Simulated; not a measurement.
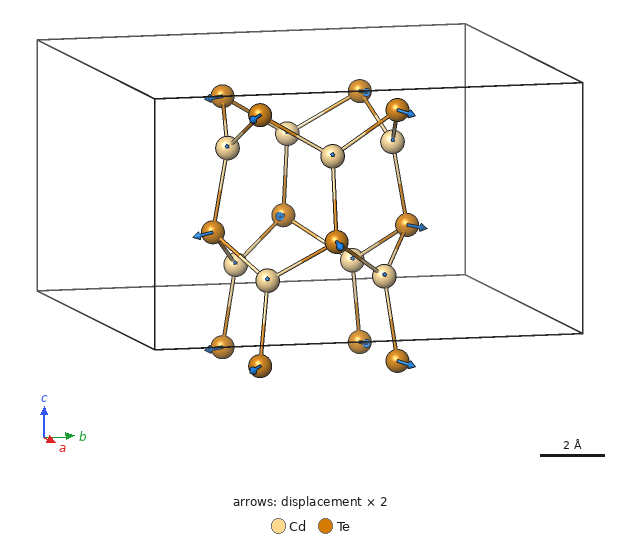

This is a relaxation of a wire of composition CdTe. The starting structure is drawn; blue arrows show the displacements (the part carried along by the change of the cell is left out), 2 times their true length.

Style: ball-and-stick. Shown: the cell of the calculation, with the vacuum cut short, slightly off an axis.

Case: (4,0) tube.

Theory: DFT PBEsol, scalar-relativistic, plane waves, PAW. Settings: plane-wave cutoff 420 eV; k-point mesh 1 × 1 × 6; occupations gaussian; smearing width 0.05 eV; no spin polarisation; cell relaxed at fixed a, b, alpha, beta, gamma; force threshold 0.02 eV/Å; at most 45 steps.

### Atoms of which element are displaced furthest, and by how much?

Tellurium: up to 0.35 Å, against 0.08 Å for cadmium.

### Describe the change and its energy.

The largest moves relative to the layer's centre, 0.35 Å, are those of Te atoms. By element the largest moves are Te 0.35 Å, Cd 0.08 Å. Along the periodic axis the drawn cell goes c 8.034 → 7.483 Å (−6.9 %). Near-neighbour distances that change, for instance: Cd–Te 2.664 → 2.741 Å, Cd–Te 2.721 → 2.762 Å. Among the angles between lasting bonds that change: Te–Cd–Te 115.9° → 131.6°, Cd–Te–Cd 114.2° → 102.3°, Te–Cd–Te 121.7° → 114.1°. The energy falls by 1.335 eV per cell of the calculation in 5 accepted moves (6 points after the start). The largest force component goes from 1.1 to 0.0027 eV/Å. The SCF was repeated once at an unchanged geometry on a basis and grid sized afresh for the cell, which shifted the energy by 6.3 meV per cell of the calculation at most. The run took 11 min on 4 threads of Arm Neoverse N1 (shared host), peak memory 4.4 GiB.
